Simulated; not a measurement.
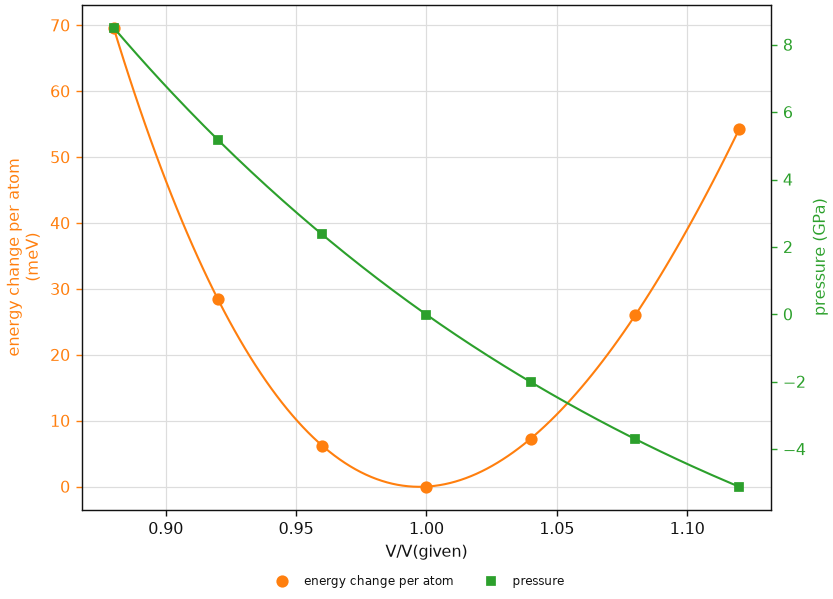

The figure shows the energy change per atom and pressure against V/V(given) for Sc, space group P6/mmm (No. 191).

Cell as given: a = 5.160 Å, b = 5.160 Å, c = 3.217 Å, α = 90.00°, β = 90.00°, γ = 120.00°; 3 atoms.

Method: plane-wave DFT, scalar-relativistic PAW made under PBE with cores redone for the functional, no dispersion; the given relaxed cell is scaled uniformly, energy at zero smearing counts from the unscaled cell, pressure at the given Fermi-Dirac smearing is positive in compression. Level: r2SCAN, no spin polarisation.

```json
{"setting": "wave cutoff", "value": "500 eV"}
{"setting": "smearing width", "value": "0.1 eV"}
{"setting": "k mesh", "value": "8×8×11"}
```

V(given) is 24.73 Å³/atom.

**Give the fitted equation-of-state parameters.**

A third-order Birch–Murnaghan fit gives V0 = 24.66 Å³/atom, B0 = 55 GPa and B′ = 3.2.

**Read off the course of the pressure.**

It falls from 8.51 GPa at V/V(given) 0.88 to −5.12 GPa at 1.12, and changes sign near 1.00.

Time and hardware: 7 timed runs behind this (r2SCAN equation of state; inputs of 3 atoms) needed 19 to 28 s of wall time each (median 22 s), on one thread of Intel Xeon Platinum 8259CL (Skylake/Cascade Lake). The hosts were shared with other jobs. The program was a development build.
